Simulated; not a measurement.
# Metal on semiconductor: Si/SnSe2/Ca, part 4 of 6

Wanted: barrier heights, local density of states and T(E) for Si/SnSe2/Ca. The semiconductor is Si diamond(111), undoped, with its far face capped by hydrogen, and the metal is Ca fcc(111), with SnSe2 1T layers between them (two layers in the relaxed core). After relaxation the nearest pair at the metal is Ca–Se at 2.76 Å, along the normal. The common net has a side of 3.84 Å, which strains the semiconductor by -0.7 %, the layer between by +0.0 % and the metal by -1.6 %, against typed lattice constants near PBE's. The first steps treat the bulk crystals alone.

PBE+D3(BJ) DFT, plane waves, PAW files (the session's first sound run).

So far. Step 4 (Relaxing the interfaces): The largest force component on a free atom ends at 0.029 eV/Å. At one or more of this run's solves the program warned of density in the dipole ramp over its bound, where dipole, forces and levels can be off.

### Step 5. T(E) from the semiconductor into the metal, atomic planes in the barrier 3, gap between the electrodes 8.61 Å

This step: PBE DFT, plane waves, PAW files; ballistic transmission by layer matching between semi-infinite leads.

System of this step: Si/SnSe2/Ca. The cell holds 25 atoms: 12 Si, 2 Se, 1 Sn, 9 Ca and 1 H. Its edges and angles: a = 3.840 Å, b = 3.840 Å, c = 65.485 Å, α = 90.0°, β = 90.0°, γ = 120.0°. Regions: left electrode, 12 atoms (12 Si); barrier, 3 atoms (2 Se and 1 Sn); right electrode, 9 atoms (9 Ca). Vacuum lies along c.

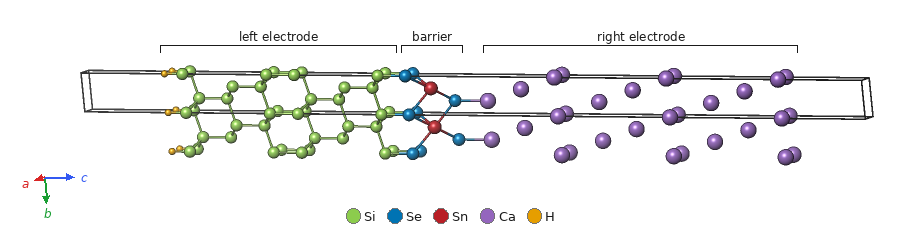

The cell of this step (silicon green, selenium blue, tin red, calcium purple, hydrogen orange). 1×2×1 cells are drawn. Some periodic images of atoms are drawn too.

The semiconductor is one lead and the metal the other. The lead's open channels mark its band edges against the Fermi level.

Contents of input.yaml:

```yaml
crystal:
  lattice:
    - [3.84, 0.0, 0.0]
    - [-1.92, 3.3255375505, 0.0]
    - [0.0, 0.0, 65.484841579]
  atoms:
    - { symbol: Si, position: [0.0, 0.0, 0.1298010317] }
    - { symbol: Si, position: [0.33333333, 0.66666667, 0.1416980968] }
    - { symbol: Si, position: [0.33333333, 0.66666667, 0.1775531119] }
    - { symbol: Si, position: [0.66666667, 0.33333333, 0.189450177] }
    - { symbol: Si, position: [0.66666667, 0.33333333, 0.225305192] }
    - { symbol: Si, position: [0.0, 0.0, 0.2372022571] }
    - { symbol: Si, position: [0.0, 0.0, 0.2730572722] }
    - { symbol: Si, position: [0.33333333, 0.66666667, 0.2849543373] }
    - { symbol: Si, position: [0.33333333, 0.66666667, 0.3208093524] }
    - { symbol: Si, position: [0.66666667, 0.33333333, 0.3327064174] }
    - { symbol: Si, position: [0.66666667, 0.33333333, 0.3685898659] }
    - { symbol: Si, position: [0.0, 0.0, 0.3800538839] }
    - { symbol: Se, position: [0.0, 0.0, 0.4153770274] }
    - { symbol: Sn, position: [0.66666667, 0.33333333, 0.4432933018] }
    - { symbol: Se, position: [0.33333333, 0.66666667, 0.4695070215] }
    - { symbol: Ca, position: [0.33333333, 0.66666667, 0.5115934491] }
    - { symbol: Ca, position: [0.66666667, 0.33333333, 0.5588933643] }
    - { symbol: Ca, position: [0.0, 0.0, 0.6063649625] }
    - { symbol: Ca, position: [0.33333333, 0.66666667, 0.6541549742] }
    - { symbol: Ca, position: [0.66666667, 0.33333333, 0.7019449859] }
    - { symbol: Ca, position: [0.0, 0.0, 0.7497349976] }
    - { symbol: Ca, position: [0.33333333, 0.66666667, 0.7975250093] }
    - { symbol: Ca, position: [0.66666667, 0.33333333, 0.845315021] }
    - { symbol: Ca, position: [0.0, 0.0, 0.8931050327] }
    - { symbol: H, position: [0.0, 0.0, 0.1068949673] }
kpoints:
  mp_grid: { grid: [8, 8, 1] }
scf:
  occupations: { method: fermi_dirac, width: 0.1 }
  max_iter: 150
hamiltonian:
  xc: pbe
efield:
  axis: 3
  dipole_correction: true
output:
  transmission:
    kmesh: [12, 12]
    e_range: [-2.5, 2.5]
    de: 0.05
    leads: [[4, 6], [20, 21]]
  dos: { projected: true, e_range: [-6, 5], de: 0.05 }
  write_potential: true
  write_density: true
  volumetric_format: npy
  elf: true
```

Run with:

```console
$ dft run input.yaml --threads 4 --pin off --max-ram 16384MiB --backend cpu --events-out ev --progress --plain --runs-dir out
```

Numbers of over 12 decimals in the logs are rounded to 6 here.

The program printed:

```text
[...]
Crystal: 25 atoms, lattice volume = 836.246 Å³
Basis set: ecut = 420 eV, 16275 PW (Γ)
Bands: 118, of which v1, the nominal top of the filled ones, is band 93 counted from 1 (92 counted from 0)
Symmetry: 6 space group operations
[...]
k-points: 10 of 64 (time reversal used)
[...]
SCF iter   1: F=—  HF=-40960.842485 eV  |F-HF|=—  |Δ(HF+E_count)|=         —  Δρ=3.89e-3  dr2=3.70e1  ethr=1.77e-3  p=0.048 e·Å  D=1.04e-2 V/Å  ΔV_dip=-0.68 eV  dr2_dipole=1.80e1  V_vac-E_F(+/−)=2.68/3.46 eV  ⟨swp⟩=18.7  Hψ=8547  notcnv=0
[...]
SCF iter  14: F=-40960.565044 eV  HF=-40960.565044 eV  |F-HF|=5.76e-8  |Δ(HF+E_count)|=  9.31e-10  Δρ=1.10e-6  dr2=7.74e-8  ethr=5.41e-11  p=0.097 e·Å  D=2.09e-2 V/Å  ΔV_dip=-1.37 eV  dr2_dipole=1.50e-9  V_vac-E_F(+/−)=2.88/4.33 eV  ⟨swp⟩=3.0  Hψ=1750  notcnv=0
[...]
SCF 1 converged in 14 iterations: F = -40960.565044 eV  dr2 = 7.74e-8
[...]
transmission: 106 of 1026 steps passed
transmission: 206 of 1026 steps passed
[...]
transmission: 1026 of 1026 steps passed
WARN: The output density's exchange-correlation potential varies sharply where the density is thin. Do not read a vacuum level from v_tot or v_xc, or from such a field of the output density. On a cell that repeats whose density bears no net charge and no dipole along the vacuum's axis use v_es (v_loc + v_h of the components); under efield.dipole_correction with no amplitude use v_es + v_field, which holds any externa [...]
SCF converged after 14 iterations
Free energy (F): -40960.565044 eV
[...]
Internal energy: -40960.168440 eV  (E = F + TS)
E sigma→0 (E₀):  -40960.366742 eV
Entropy (-TS):   -0.396604 eV (-15.864 meV/atom)
Fermi energy:    4.331345 eV
Dipole field:    D = 0.020890 V/Å  (p = 0.096543 e·Å, saw-weighted, corrected)
Work function:   Φ+ = 2.8790 eV (in doubt: plateau slope 4.3e-1 eV/Å)   Φ− = 4.3291 eV
[...]
--- Band table (eV; the first three rows and the last of 10) ---
  k-point 0: bands = [... 89 lower, 3.8429, 4.0051, 4.0051, 4.0765, 4.3091, 4.6268, 4.9748, 5.3099, ... 21 higher]
  k-point 1: bands = [... 89 lower, 3.4979, 3.6407, 3.8384, 4.3374, 4.4109, 4.6826, 5.0241, 5.3362, ... 21 higher]
  k-point 2: bands = [... 89 lower, 3.5170, 3.6089, 4.0428, 4.1711, 4.4953, 4.8445, 5.1239, 5.2546, ... 21 higher]
  k-point 9: bands = [... 89 lower, 4.1444, 4.2305, 4.2785, 4.3276, 4.4309, 4.5867, 4.7132, 4.7471, ... 21 higher]
--- Transmission ---
  basis      : 109 plane waves across, 54 finite elements along
  points     : 19, standing for a mesh of 12 x 12
  energies   : 101 from -2.500000 to 2.500000 eV about the Fermi level, 0.050000 eV apart; the leads are filled to 0.000000 eV, and channels, transmission and decay are at 0.000000 eV
  crystal 0  : Si2, at the sites [4, 6], period 3.1270 Å, over 17.20 Å; its Hamiltonian steps by up to 5.9 meV
    offset         : up to 0.0000 Å between an atom of the period and one for which it stands
    channels       : 0.000000e0 a spin
    conductance    : none, the energies end too early or step too widely for 300 K: set another output.transmission.e_range or a lower de, or, where they end at an eighth of basis.ecutwfc, a higher one
    slowest decay  : 0.0845 /Å at (0.0000, 0.0000)
  crystal 1  : Ca1, at the sites [20, 21], period 3.1295 Å, over 21.91 Å; its Hamiltonian steps by up to 7.6 meV
[...]
channels       : 1.111111e0 a spin
[...]
junction   : crystal 0 to crystal 1, 16.32 to 47.53 Å
    transmission   : 0.000000e0 a spin
[...]
```

It took 2.3 min on 4 threads of Arm Neoverse V2, shared host; peak memory 2.7 GiB.

This step gave:

- free energy: -40960.5650 eV
- Fermi energy: 4.331 eV
- level to which the leads are filled: 0 eV from the Fermi level
- transmission at the Fermi level (a spin, zone mean): 0
- channels of the lower lead: 0
- channels of the upper lead: 1.111
- potential step in the lower lead: 5.9 meV
- potential step in the upper lead: 7.6 meV

One spin. Transmission, zone mean against energy, zero at the Fermi level:

| energy (eV) | transmission, zone mean |
| --- | --- |
| -2.5000 | 0.107 |
| -2.2500 | 0.0707 |
| -2.0000 | 0.141 |
| -1.8000 | 0.148 |
| -1.7500 | 0.141 |
| -1.5000 | 0.108 |
| -1.2500 | 0.0718 |
| -1.0000 | 0.107 |
| -0.7500 | 0.0334 |
| -0.5000 | 0 |
| -0.2500 | 0 |
| 0.0000 | 0 |
| 0.2500 | 6.4e-4 |
| 0.5000 | 0.00626 |
| 0.7500 | 0.00686 |
| 1.0000 | 0.0701 |
| 1.2500 | 0.357 |
| 1.5000 | 0.404 |
| 1.7500 | 0.459 |
| 1.8000 | 0.494 |
| 2.0000 | 0.387 |
| 2.2500 | 0.291 |
| 2.5000 | 0.111 |

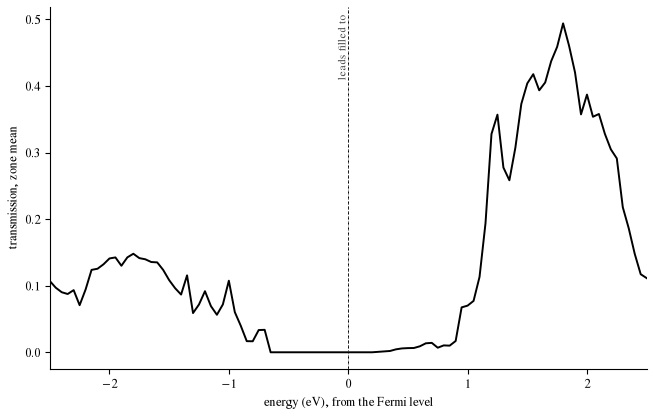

Transmission, zone mean, plotted against energy.

One spin. The open channels, zone mean by energy, zero at the Fermi level:

| energy (eV) | lower lead | upper lead |
| --- | --- | --- |
| -2.5000 | 1.67 | 0.382 |
| -2.2500 | 1.55 | 0.424 |
| -2.0000 | 1.42 | 0.590 |
| -1.7500 | 1.34 | 0.590 |
| -1.5000 | 1.02 | 0.674 |
| -1.2500 | 0.604 | 0.757 |
| -1.0000 | 0.396 | 0.861 |
| -0.7500 | 0.312 | 0.896 |
| -0.5000 | 0.146 | 0.833 |
| -0.2500 | 0 | 0.667 |
| 0.0000 | 0 | 1.11 |
| 0.2500 | 0.0417 | 0.778 |
| 0.5000 | 0.208 | 1.07 |
| 0.7500 | 0.417 | 0.882 |
| 1.0000 | 0.75 | 1.38 |
| 1.2500 | 0.986 | 1.11 |
| 1.5000 | 1.40 | 1.15 |
| 1.7500 | 1.90 | 0.861 |
| 2.0000 | 2.15 | 0.778 |
| 2.2500 | 2.38 | 0.611 |
| 2.5000 | 1.87 | 0.799 |

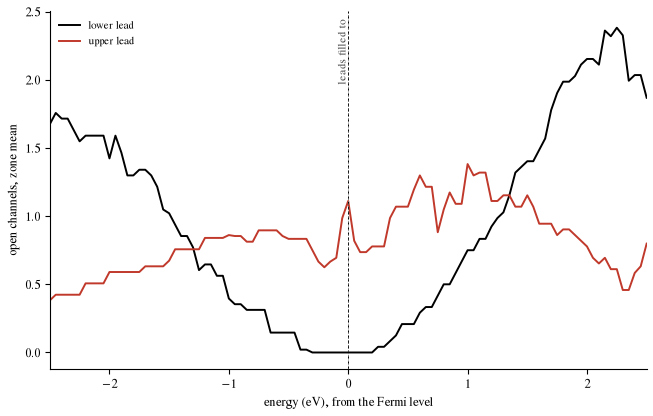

Open channels, zone mean, plotted against energy.

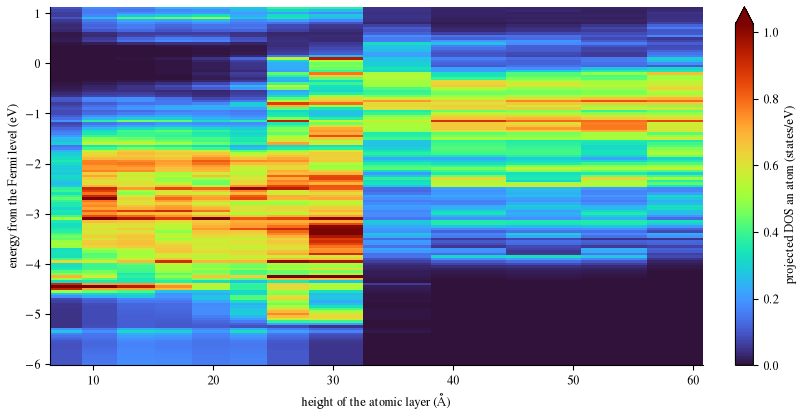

Projected DOS an atom over height of the atomic layer and energy from the Fermi level. Layers: H Si Si Si Si Si Si Si Si Si Si Si Si Se Sn Se Ca Ca Ca Ca Ca Ca Ca Ca Ca; projections on atoms miss part of the total, and the computed bands can run out at the top of the range; a column is the mean of 2 neighbouring layers, the last of those left over.

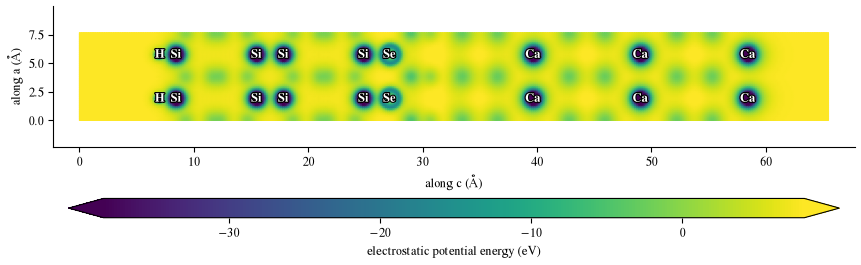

Electrostatic potential energy in the ca plane at fractional y = 0.000, with atoms of Si and Se and Ca and H within 0.2 Å of it. With pseudopotentials it is smooth inside the atoms' cores, unlike the true potential. The map starts off the cell's origin, so that atoms lie inside it.

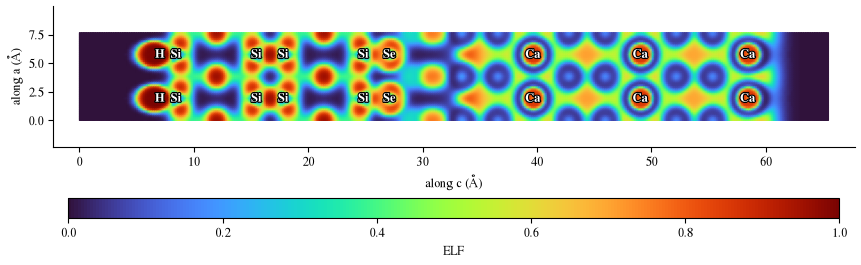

ELF in the ca plane at fractional y = 0.000, with atoms of Si and Se and Ca and H within 0.2 Å of it. It is the smooth field of the valence electrons, not physical close to the nuclei. The map starts off the cell's origin, so that atoms lie inside it.

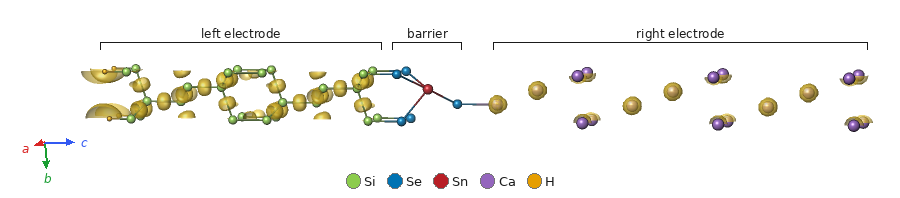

Surface of ELF = 0.85.

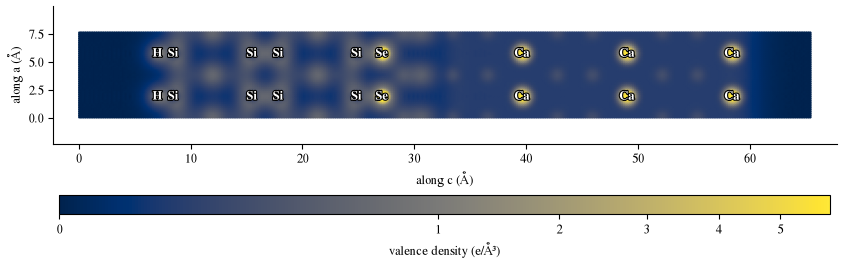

Valence density in the ca plane at fractional y = 0.000, with atoms of Si and Se and Ca and H within 0.2 Å of it. It is the smooth field of the valence electrons, not physical close to the nuclei. The map starts off the cell's origin, so that atoms lie inside it. The colour scale is stretched toward low values.

The semiconductor's channels close between -0.35 and +0.25 eV. In the worse lead the potential repeats within 7.6 meV, which the program lets pass. At one or more of this run's solves the program warned of density in the dipole ramp over its bound, where dipole, forces and levels can be off.

[end of part 4 of 6]

[Logs are printed without paths, hosts, clocks, repeated set-up lines and the standing remarks that a program may print on its own settings, such as how far it seeks lower states.]

[Hosts, paths, dates, database ids (printed as entryN), source tags and the programs' standing remarks are cut or masked in the printed files.]
